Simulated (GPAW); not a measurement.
## Magnetic state of MnGa15As16 (GaAs64 Mn2 d9p79) from several starts

Does MnGa15As16 (GaAs64 Mn2 d9p79) prefer parallel or opposed moments, or none?

Calculated with GPAW 26.7.0; PBE; plane waves with GPAW's PAW setups, scalar-relativistic.

### 1. The structure

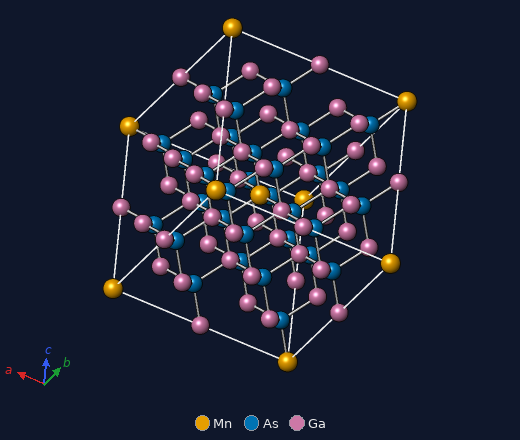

The starting structure, seen from a free direction (manganese orange, arsenic blue, gallium pink). Bonds to atoms that aren't drawn are left out. Some periodic images of atoms are drawn too.

The cell holds 64 atoms: 2 Mn, 32 As and 30 Ga. Cell: a = 11.306 Å, b = 11.306 Å, c = 11.306 Å, α = 90.0°, β = 90.0°, γ = 90.0°. substitutional dopants on the host's lattice, its constants typed without a cited source, atoms not relaxed.

The cell is a made-up one and need not be a known phase.

### 2. Run 1 (ferro ++)

Parallel moments need no larger cell; this start tests for a ferromagnetic state only.

Contents of order1.py:

```python
import json
import numpy as np
from ase import Atoms
from ase.parallel import paropen, parprint
from gpaw import GPAW

atoms = Atoms(['Mn', 'As', 'Ga', 'As', 'Ga', 'As', 'Ga', 'As', 'Ga', 'As', 'Ga', 'As', 'Ga', 'As', 'Ga', 'As', 'Ga', 'As', 'Ga', 'As', 'Ga', 'As', 'Ga', 'As', 'Ga', 'As', 'Ga', 'As', 'Ga', 'As', 'Ga', 'As', 'Ga', 'As', 'Ga', 'As', 'Ga', 'As', 'Ga', 'As', 'Ga', 'As', 'Ga', 'As', 'Ga', 'As', 'Ga', 'As', 'Ga', 'As', 'Ga', 'As', 'Ga', 'As', 'Ga', 'As', 'Mn', 'As', 'Ga', 'As', 'Ga', 'As', 'Ga', 'As'],
    cell=[[11.306, 0.0, 0.0],
         [0.0, 11.306, 0.0],
         [0.0, 0.0, 11.306]],
    scaled_positions=[[0.0, 0.0, 0.0],
         [0.125, 0.125, 0.125],
         [0.0, 0.25, 0.25],
         [0.125, 0.375, 0.375],
         [0.25, 0.0, 0.25],
         [0.375, 0.125, 0.375],
         [0.25, 0.25, 0.0],
         [0.375, 0.375, 0.125],
         [0.0, 0.0, 0.5],
         [0.125, 0.125, 0.625],
         [0.0, 0.25, 0.75],
         [0.125, 0.375, 0.875],
         [0.25, 0.0, 0.75],
         [0.375, 0.125, 0.875],
         [0.25, 0.25, 0.5],
         [0.375, 0.375, 0.625],
         [0.0, 0.5, 0.0],
         [0.125, 0.625, 0.125],
         [0.0, 0.75, 0.25],
         [0.125, 0.875, 0.375],
         [0.25, 0.5, 0.25],
         [0.375, 0.625, 0.375],
         [0.25, 0.75, 0.0],
         [0.375, 0.875, 0.125],
         [0.0, 0.5, 0.5],
         [0.125, 0.625, 0.625],
         [0.0, 0.75, 0.75],
         [0.125, 0.875, 0.875],
         [0.25, 0.5, 0.75],
         [0.375, 0.625, 0.875],
         [0.25, 0.75, 0.5],
         [0.375, 0.875, 0.625],
         [0.5, 0.0, 0.0],
         [0.625, 0.125, 0.125],
         [0.5, 0.25, 0.25],
         [0.625, 0.375, 0.375],
         [0.75, 0.0, 0.25],
         [0.875, 0.125, 0.375],
         [0.75, 0.25, 0.0],
         [0.875, 0.375, 0.125],
         [0.5, 0.0, 0.5],
         [0.625, 0.125, 0.625],
         [0.5, 0.25, 0.75],
         [0.625, 0.375, 0.875],
         [0.75, 0.0, 0.75],
         [0.875, 0.125, 0.875],
         [0.75, 0.25, 0.5],
         [0.875, 0.375, 0.625],
         [0.5, 0.5, 0.0],
         [0.625, 0.625, 0.125],
         [0.5, 0.75, 0.25],
         [0.625, 0.875, 0.375],
         [0.75, 0.5, 0.25],
         [0.875, 0.625, 0.375],
         [0.75, 0.75, 0.0],
         [0.875, 0.875, 0.125],
         [0.5, 0.5, 0.5],
         [0.625, 0.625, 0.625],
         [0.5, 0.75, 0.75],
         [0.625, 0.875, 0.875],
         [0.75, 0.5, 0.75],
         [0.875, 0.625, 0.875],
         [0.75, 0.75, 0.5],
         [0.875, 0.875, 0.625]],
    pbc=True,
    magmoms=[4.5, 0.0, 0.0, 0.0, 0.0, 0.0, 0.0, 0.0, 0.0, 0.0, 0.0, 0.0, 0.0, 0.0, 0.0, 0.0, 0.0, 0.0, 0.0, 0.0, 0.0, 0.0, 0.0, 0.0, 0.0, 0.0, 0.0, 0.0, 0.0, 0.0, 0.0, 0.0, 0.0, 0.0, 0.0, 0.0, 0.0, 0.0, 0.0, 0.0, 0.0, 0.0, 0.0, 0.0, 0.0, 0.0, 0.0, 0.0, 0.0, 0.0, 0.0, 0.0, 0.0, 0.0, 0.0, 0.0, 4.5, 0.0, 0.0, 0.0, 0.0, 0.0, 0.0, 0.0])
atoms.calc = GPAW(mode={'name': 'pw', 'ecut': 450},
    xc='PBE',
    kpts={'size': (3, 3, 3), 'gamma': True},
    occupations={'name': 'fermi-dirac', 'width': 0.05},
    convergence={'density': 1e-05, 'energy': 1e-05},
    maxiter=200,
    mixer={'name': 'pulay', 'beta': 0.05, 'nmaxold': 6, 'weight': 50},
    symmetry={'tolerance': 1e-4},
    txt='order1.txt')
e = atoms.get_potential_energy(force_consistent=True)
res = {'free_energy': e, 'energy_sigma0': atoms.get_potential_energy(), 'fermi_energy': atoms.calc.get_fermi_level()}
res['moments'] = atoms.get_magnetic_moments().tolist()
res['total'] = atoms.get_magnetic_moment()
parprint('site moments (muB):', np.round(res['moments'], 3))
parprint(f"total moment: {res['total']:.3f} muB")
parprint(f'free energy: {e:.6f} eV')
atoms.calc.write('order1.gpw')
with paropen('results.json', 'w') as f:
    json.dump(res, f)
```

Started as:

```
$ OMP_NUM_THREADS=1 mpirun -n 4 gpaw python order1.py > order1.log
```

Numbers of over 12 decimals in the logs are rounded to 6 here.

Log:

```text
site moments (muB): [ 3.611e+00 -3.200e-02  8.000e-03 -4.000e-03  8.000e-03 -4.000e-03
  8.000e-03 -4.000e-03  3.000e-03 -4.000e-03  8.000e-03 -4.000e-03
  8.000e-03 -4.000e-03  8.000e-03 -3.200e-02  3.000e-03 -4.000e-03
  8.000e-03 -4.000e-03  8.000e-03 -3.200e-02  8.000e-03 -4.000e-03
  3.000e-03 -4.000e-03  8.000e-03 -3.200e-02  8.000e-03 -4.000e-03
  8.000e-03 -4.000e-03  3.000e-03 -4.000e-03  8.000e-03 -3.200e-02
  8.000e-03 -4.000e-03  8.000e-03 -4.000e-03  3.000e-03 -4.000e-03
  8.000e-03 -4.000e-03  8.000e-03 -3.200e-02  8.000e-03 -4.000e-03
  3.000e-03 -4.000e-03  8.000e-03 -4.000e-03  8.000e-03 -4.000e-03
  8.000e-03 -3.200e-02  3.611e+00 -3.200e-02  8.000e-03 -4.000e-03
  8.000e-03 -4.000e-03  8.000e-03 -4.000e-03]
total moment: 8.013 muB
free energy: -274.399386 eV

--- order1.txt ---
Input parameters:
  mode=PW(ecut=450),
  convergence={'density': 1e-05, 'energy': 1e-05},
  kpts=MonkhorstPack(size=(3, 3, 3), gamma=True),
  maxiter=200,
  mixer=Pulay(name='pulay', nmaxold=6, beta=0.05, weight=50, sigma=0.015, g_ss=None),
  occupations=Occupations(name='fermi-dirac', width=0.05),
  symmetry=Symmetry(tolerance=0.0001),
  xc=XC(name='PBE')

Diagonalizing LCAO Hamiltonian
Converting LCAO to pw mode
        .---------------------------.
       /|                           |
      / |                           |
     /  |  As            As         |
    /   |       As            As    |
   /  Ga|           Ga              |
  /    As         As As         As  |
 *      |  Ga             Ga        |
 |      |As As         As As        |
 | Ga   |    Ga  Ga        Ga       |
 |      Ga As As      Ga As As      |
 |   As |       As As         As    |
 |    Ga| Ga        Ga  Ga          |
 |     As         As As         As  |
 Ga     .--Ga--Ga---------Ga--------.
 |     / As As         As As       /
 | Ga /      Ga  Ga        Ga     /
 |   Ga Ga    As   Ga Ga    As   /
 |  /As            As           /
 | /      Ga            Ga     /
 |/                           /
 Mn------------Ga------------*

Atoms  # Å, Bohr magnetons
|    | symbol |        x |        y |        z |    initial magnetic moments |
|----|--------|----------|----------|----------|-----------------------------|
|  0 |     Mn | 0.000000 | 0.000000 | 0.000000 | ( 0.0000,  0.0000,  4.5000) |
|  1 |     As | 1.413250 | 1.413250 | 1.413250 | ( 0.0000,  0.0000,  0.0000) |
|  2 |     Ga | 0.000000 | 2.826500 | 2.826500 | ( 0.0000,  0.0000,  0.0000) |
|  3 |     As | 1.413250 | 4.239750 | 4.239750 | ( 0.0000,  0.0000,  0.0000) |
|  4 |     Ga | 2.826500 | 0.000000 | 2.826500 | ( 0.0000,  0.0000,  0.0000) |
|  5 |     As | 4.239750 | 1.413250 | 4.239750 | ( 0.0000,  0.0000,  0.0000) |
|  6 |     Ga | 2.826500 | 2.826500 | 0.000000 | ( 0.0000,  0.0000,  0.0000) |
|  7 |     As | 4.239750 | 4.239750 | 1.413250 | ( 0.0000,  0.0000,  0.0000) |
|  8 |     Ga | 0.000000 | 0.000000 | 5.653000 | ( 0.0000,  0.0000,  0.0000) |
|  9 |     As | 1.413250 | 1.413250 | 7.066250 | ( 0.0000,  0.0000,  0.0000) |
| 10 |     Ga | 0.000000 | 2.826500 | 8.479500 | ( 0.0000,  0.0000,  0.0000) |
| 11 |     As | 1.413250 | 4.239750 | 9.892750 | ( 0.0000,  0.0000,  0.0000) |
| 12 |     Ga | 2.826500 | 0.000000 | 8.479500 | ( 0.0000,  0.0000,  0.0000) |
| 13 |     As | 4.239750 | 1.413250 | 9.892750 | ( 0.0000,  0.0000,  0.0000) |
| 14 |     Ga | 2.826500 | 2.826500 | 5.653000 | ( 0.0000,  0.0000,  0.0000) |
| 15 |     As | 4.239750 | 4.239750 | 7.066250 | ( 0.0000,  0.0000,  0.0000) |
| 16 |     Ga | 0.000000 | 5.653000 | 0.000000 | ( 0.0000,  0.0000,  0.0000) |
| 17 |     As | 1.413250 | 7.066250 | 1.413250 | ( 0.0000,  0.0000,  0.0000) |
| 18 |     Ga | 0.000000 | 8.479500 | 2.826500 | ( 0.0000,  0.0000,  0.0000) |
| 19 |     As | 1.413250 | 9.892750 | 4.239750 | ( 0.0000,  0.0000,  0.0000) |
| 20 |     Ga | 2.826500 | 5.653000 | 2.826500 | ( 0.0000,  0.0000,  0.0000) |
| 21 |     As | 4.239750 | 7.066250 | 4.239750 | ( 0.0000,  0.0000,  0.0000) |
| 22 |     Ga | 2.826500 | 8.479500 | 0.000000 | ( 0.0000,  0.0000,  0.0000) |
| 23 |     As | 4.239750 | 9.892750 | 1.413250 | ( 0.0000,  0.0000,  0.0000) |
| 24 |     Ga | 0.000000 | 5.653000 | 5.653000 | ( 0.0000,  0.0000,  0.0000) |
| 25 |     As | 1.413250 | 7.066250 | 7.066250 | ( 0.0000,  0.0000,  0.0000) |
| 26 |     Ga | 0.000000 | 8.479500 | 8.479500 | ( 0.0000,  0.0000,  0.0000) |
| 27 |     As | 1.413250 | 9.892750 | 9.892750 | ( 0.0000,  0.0000,  0.0000) |
| 28 |     Ga | 2.826500 | 5.653000 | 8.479500 | ( 0.0000,  0.0000,  0.0000) |
| 29 |     As | 4.239750 | 7.066250 | 9.892750 | ( 0.0000,  0.0000,  0.0000) |
| 30 |     Ga | 2.826500 | 8.479500 | 5.653000 | ( 0.0000,  0.0000,  0.0000) |
| 31 |     As | 4.239750 | 9.892750 | 7.066250 | ( 0.0000,  0.0000,  0.0000) |
| 32 |     Ga | 5.653000 | 0.000000 | 0.000000 | ( 0.0000,  0.0000,  0.0000) |
[...]
| 42 |     Ga | 5.653000 | 2.826500 | 8.479500 | ( 0.0000,  0.0000,  0.0000) |
[...]
| 44 |     Ga | 8.479500 | 0.000000 | 8.479500 | ( 0.0000,  0.0000,  0.0000) |
| 45 |     As | 9.892750 | 1.413250 | 9.892750 | ( 0.0000,  0.0000,  0.0000) |
| 46 |     Ga | 8.479500 | 2.826500 | 5.653000 | ( 0.0000,  0.0000,  0.0000) |
| 47 |     As | 9.892750 | 4.239750 | 7.066250 | ( 0.0000,  0.0000,  0.0000) |
| 48 |     Ga | 5.653000 | 5.653000 | 0.000000 | ( 0.0000,  0.0000,  0.0000) |
| 49 |     As | 7.066250 | 7.066250 | 1.413250 | ( 0.0000,  0.0000,  0.0000) |
| 50 |     Ga | 5.653000 | 8.479500 | 2.826500 | ( 0.0000,  0.0000,  0.0000) |
| 51 |     As | 7.066250 | 9.892750 | 4.239750 | ( 0.0000,  0.0000,  0.0000) |
| 52 |     Ga | 8.479500 | 5.653000 | 2.826500 | ( 0.0000,  0.0000,  0.0000) |
| 53 |     As | 9.892750 | 7.066250 | 4.239750 | ( 0.0000,  0.0000,  0.0000) |
| 54 |     Ga | 8.479500 | 8.479500 | 0.000000 | ( 0.0000,  0.0000,  0.0000) |
| 55 |     As | 9.892750 | 9.892750 | 1.413250 | ( 0.0000,  0.0000,  0.0000) |
| 56 |     Mn | 5.653000 | 5.653000 | 5.653000 | ( 0.0000,  0.0000,  4.5000) |
| 57 |     As | 7.066250 | 7.066250 | 7.066250 | ( 0.0000,  0.0000,  0.0000) |
| 58 |     Ga | 5.653000 | 8.479500 | 8.479500 | ( 0.0000,  0.0000,  0.0000) |
| 59 |     As | 7.066250 | 9.892750 | 9.892750 | ( 0.0000,  0.0000,  0.0000) |
| 60 |     Ga | 8.479500 | 5.653000 | 8.479500 | ( 0.0000,  0.0000,  0.0000) |
| 61 |     As | 9.892750 | 7.066250 | 9.892750 | ( 0.0000,  0.0000,  0.0000) |
| 62 |     Ga | 8.479500 | 8.479500 | 5.653000 | ( 0.0000,  0.0000,  0.0000) |
| 63 |     As | 9.892750 | 9.892750 | 7.066250 | ( 0.0000,  0.0000,  0.0000) |

Unit cell  # Å
[...]
Z:       25.0
    valence: 15
    core:    10
    charge:  0.0  # [|e|]
    compensation charges:
      type: gauss
      rc: 0.38  # [Å]
      lmax: 2
    cutoffs:
      filter: 2.14  # [Å]
      core: 0.86  # [Å]
    projectors
    | kind |    occ | energy [eV] | rcut [Å] |
    |------|--------|-------------|----------|
    |   3s |  2.000 |     -85.859 |    1.275 |
    |   4s |  2.000 |      -5.106 |    1.275 |
    |   3p |  6.000 |     -54.597 |    1.281 |
    |   4p |  0.000 |      -1.371 |    1.281 |
    |   3d |  5.000 |      -6.771 |    1.138 |
    |    d |        |      20.441 |    1.138 |

    Using partial waves for Mn as LCAO basis

  As:
    name:    Arsenic
    Z:       33.0
    valence: 5
    core:    28
    charge:  0.0  # [|e|]
    compensation charges:
      type: gauss
      rc: 0.33  # [Å]
      lmax: 2
    cutoffs:
      filter: 1.87  # [Å]
      core: 2.96  # [Å]
    projectors
    | kind |    occ | energy [eV] | rcut [Å] |
    |------|--------|-------------|----------|
    |   4s |  2.000 |     -14.487 |    1.058 |
    |   4p |  3.000 |      -5.196 |    1.058 |
    |    s |        |      12.725 |    1.058 |
    |    p |        |      22.016 |    1.058 |
    |    d |        |       0.000 |    1.058 |

    Using partial waves for As as LCAO basis

  Ga:
    name:    Gallium
    Z:       31.0
    valence: 3
    core:    28
    charge:  0.0  # [|e|]
    compensation charges:
      type: gauss
      rc: 0.37  # [Å]
      lmax: 2
    cutoffs:
      filter: 2.06  # [Å]
      core: 4.17  # [Å]
    projectors
    | kind |    occ | energy [eV] | rcut [Å] |
    |------|--------|-------------|----------|
    |   4s |  2.000 |      -8.945 |    1.164 |
    |   4p |  1.000 |      -2.580 |    1.164 |
    |    s |        |      18.266 |    1.164 |
    |    p |        |      24.631 |    1.164 |
    |    d |        |       0.000 |    1.164 |

    Using partial waves for Ga as LCAO basis

Reference energy: -3617663.477219  # eV

eigensolver:
  PPCG
  Converge bands: occupied
  niter=2

density mixing:
  Pulay-Mixer
  Linear mixing parameters: 0.05
  Old densities: 6
  Fourier metric: weight=50, sigma=0.015

occupation numbers:
  Fermi-Dirac:
    width: 0.0500  # eV

poisson solver:
  ecut: 3600.000000  # eV

xc functional:
  name: PBE with 2 nearest neighbor stencil

convergence criteria:
- Maximum integral of absolute [dens]ity change: 1e-05 electrons / valence electron
- Maximum [total energy] change in last 3 cyles: 1e-05 eV / valence electron
- Maximum integral of absolute [eigenst]ate change: 4e-08 eV^2 / valence electron
maximum number of iterations: 200

SCF iterations
|iter     |      energy | eigst |  dens |  magmom |
|---------|-------------|-------|-------|---------|
|iter:   1|       0s | -277.112555 | -0.15 |       |  +9.0184|
|iter:   2|      39s | -276.360163 | -1.50 | -0.90 |  +8.9776|
|iter:   3|      77s | -275.257195 | -1.87 | -0.94 |  +8.8667|
|iter:   4|     115s | -274.797564 | -1.16 | -1.02 |  +8.2603|
|iter:   5|     153s | -274.628620 | -2.38 | -1.47 |  +8.2710|
|iter:   6|     193s | -274.520138 | -2.26 | -1.50 |  +7.9765|
|iter:   7|     232s | -274.393292 | -2.40 | -1.79 |  +8.0028|
|iter:   8|     270s | -274.374442 | -3.26 | -2.22 |  +8.0179|
|iter:   9|     308s | -274.372813 | -4.19 | -2.40 |  +8.0159|
|iter:  10|     347s | -274.372130c| -4.10 | -2.47 |  +8.0196|
|iter:  11|     385s | -274.370717c| -4.08 | -2.66 |  +8.0167|
|iter:  12|     422s | -274.370846c| -5.26 | -3.04 |  +8.0157|
|iter:  13|     461s | -274.371183c| -5.40 | -3.08 |  +8.0134|
|iter:  14|     500s | -274.371309c| -5.81 | -3.33 |  +8.0122|
|iter:  15|     539s | -274.371336c| -6.39 | -3.41 |  +8.0125|
|iter:  16|     579s | -274.371390c| -6.20 | -3.50 |  +8.0138|
|iter:  17|     618s | -274.371385c| -7.46c| -3.80 |  +8.0138|
|iter:  18|     658s | -274.371395c| -6.50 | -3.79 |  +8.0141|
|iter:  19|     697s | -274.371410c| -6.63 | -3.80 |  +8.0138|
|iter:  20|     735s | -274.371418c| -7.21 | -3.97 |  +8.0136|
|iter:  21|     773s | -274.371422c| -7.33 | -4.06 |  +8.0135|
|iter:  22|     802s | -274.371423c| -7.54c| -4.14 |  +8.0135|
|iter:  23|     841s | -274.371423c| -7.57c| -4.21 |  +8.0134|
|iter:  24|     862s | -274.371422c| -8.31c| -4.38 |  +8.0133|
|iter:  25|     893s | -274.371421c| -7.69c| -4.42 |  +8.0132|
|iter:  26|     914s | -274.371422c| -7.96c| -4.85 |  +8.0132|
|iter:  27|     934s | -274.371422c| -8.56c| -4.89 |  +8.0133|
|iter:  28|     955s | -274.371422c| -8.23c| -4.98 |  +8.0132|
|iter:  29|     976s | -274.371422c| -8.71c| -5.12c|  +8.0132|

Converged in 29 steps
Energy contributions relative to reference atoms: (reference = -3617663.477219)

Energy contributions:
  Kinetic:         848.724591
  Coulomb:        -752.220969
  Zero:              0.863878
  External:          0.000000
  Xc:             -371.710957
  Entropy:          -0.055928
  Spinorbit:         0.000000
  ----------------------------
  Free energy:    -274.399386
  Extrapolated:   -274.371422

dipole moment: (-227.432041, -227.432041, -227.432041)  # |e|*Ang

Total magnetic moment: (0.000000, 0.000000, 8.013232)

Local magnetic moments
|        x |        y |         z |
|----------|----------|-----------|
| 0.000000 | 0.000000 |  3.611446 |  # Mn   0
| 0.000000 | 0.000000 | -0.032090 |  # As   1
| 0.000000 | 0.000000 |  0.007646 |  # Ga   2
| 0.000000 | 0.000000 | -0.003747 |  # As   3
| 0.000000 | 0.000000 |  0.007646 |  # Ga   4
| 0.000000 | 0.000000 | -0.003747 |  # As   5
| 0.000000 | 0.000000 |  0.007646 |  # Ga   6
| 0.000000 | 0.000000 | -0.003747 |  # As   7
| 0.000000 | 0.000000 |  0.003026 |  # Ga   8
| 0.000000 | 0.000000 | -0.003747 |  # As   9
| 0.000000 | 0.000000 |  0.007646 |  # Ga  10
| 0.000000 | 0.000000 | -0.003747 |  # As  11
| 0.000000 | 0.000000 |  0.007646 |  # Ga  12
| 0.000000 | 0.000000 | -0.003747 |  # As  13
| 0.000000 | 0.000000 |  0.007646 |  # Ga  14
| 0.000000 | 0.000000 | -0.032090 |  # As  15
[...]
| 0.000000 | 0.000000 |  0.007646 |  # Ga  54
| 0.000000 | 0.000000 | -0.032090 |  # As  55
| 0.000000 | 0.000000 |  3.611446 |  # Mn  56
| 0.000000 | 0.000000 | -0.032090 |  # As  57
| 0.000000 | 0.000000 |  0.007646 |  # Ga  58
| 0.000000 | 0.000000 | -0.003747 |  # As  59
| 0.000000 | 0.000000 |  0.007646 |  # Ga  60
| 0.000000 | 0.000000 | -0.003747 |  # As  61
| 0.000000 | 0.000000 |  0.007646 |  # Ga  62
| 0.000000 | 0.000000 | -0.003747 |  # As  63

Fermi level: 4.847
Eigenvalues  # (at kpt = [0.000, 0.000, 0.000])
| band index |      eig [eV] | occ [0-1] |      eig [eV] | occ [0-1] |
|------------|---------------|-----------|---------------|-----------|
|          0 |       -76.130 |     1.000 |       -72.140 |     1.000 |
|        ... |               |           |               |           |
|        132 |         3.764 |     1.000 |         3.757 |     1.000 |
|        133 |         3.882 |     1.000 |         4.665 |     0.975 |
|        134 |         3.882 |     1.000 |         4.665 |     0.975 |
|        135 |         3.927 |     1.000 |         4.665 |     0.975 |
|        136 |         3.927 |     1.000 |         5.645 |     0.000 |
|        137 |         4.268 |     1.000 |         5.813 |     0.000 |
|        138 |         4.268 |     1.000 |         5.813 |     0.000 |
|        139 |         4.268 |     1.000 |         5.905 |     0.000 |
|        140 |         4.696 |     0.953 |         5.905 |     0.000 |
|        141 |         4.696 |     0.953 |         5.905 |     0.000 |
|        142 |         4.696 |     0.953 |         5.999 |     0.000 |
|        143 |         5.314 |     0.000 |         5.999 |     0.000 |
|        144 |         5.314 |     0.000 |         6.277 |     0.000 |
|        145 |         5.314 |     0.000 |         6.277 |     0.000 |
|        146 |         5.610 |     0.000 |         6.277 |     0.000 |
|        ... |               |           |               |           |
|        177 |         8.287 |     0.000 |         8.383 |     0.000 |

No gap
No difference between direct/indirect transitions
```

It took 17 min on 4 MPI ranks of Arm Neoverse V2, shared host; peak memory 4.2 GiB.

Spin moment in the augmentation sphere by element, in μB:

```tsv
element	atoms	mean	spread (r.m.s.)	least	largest
Mn	2	3.61	0.00	3.61	3.61
As	32	-0.01	0.01	-0.03	0.00
Ga	30	0.01	0.00	0.00	0.01
```

The atoms farthest from the mean of their element:

```tsv
atom	x, y, z (Å)	spin moment in the augmentation sphere (μB)
As2	1.41, 1.41, 1.41	-0.03
As16	4.24, 4.24, 7.07	-0.03
As28	1.41, 9.89, 9.89	-0.03
As22	4.24, 7.07, 4.24	-0.03
As56	9.89, 9.89, 1.41	-0.03
As58	7.07, 7.07, 7.07	-0.03
As46	9.89, 1.41, 9.89	-0.03
As36	7.07, 4.24, 4.24	-0.03
```

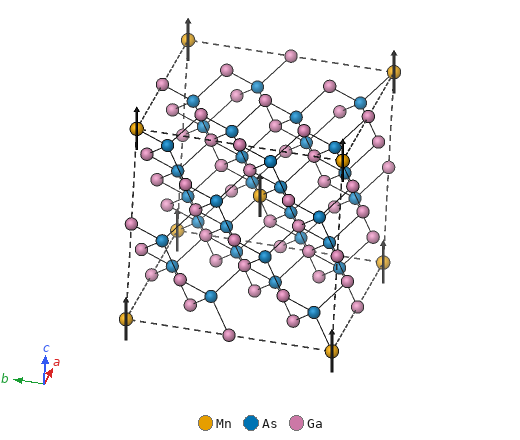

Spin moment in the augmentation sphere as arrows, the longest 3.61 μB. Up and down stand for the sign. Arrows give size and sign along the axis of quantisation, drawn up and down the page. Bonds to atoms that aren't drawn are left out. Some periodic images of atoms are drawn too.

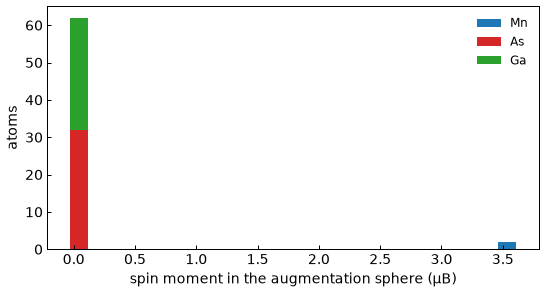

Spin moment in the augmentation sphere as a stacked histogram.

Read from the output:

| Item | Value |
| --- | --- |
| magnetization | 8.013 μB |
| final state | ferromagnetic |

After 29 cycles the largest moment stands at 3.61 μB.

(Continued in part 2 of 2.)

[Logs and program files are shortened in this print: banners, set-up blocks, solver, clock and traceback lines can be left out without a mark of their own.]

[Logs are printed without paths, hosts, clocks, repeated set-up lines and the standing remarks that a program may print on its own settings, such as how far it seeks lower states.]

[Hosts, paths, dates, database ids (printed as entryN), source tags and the programs' standing remarks are cut or masked in the printed files.]

[Where a cell is said to come from a database of computed structures, the database is the Materials Project.]
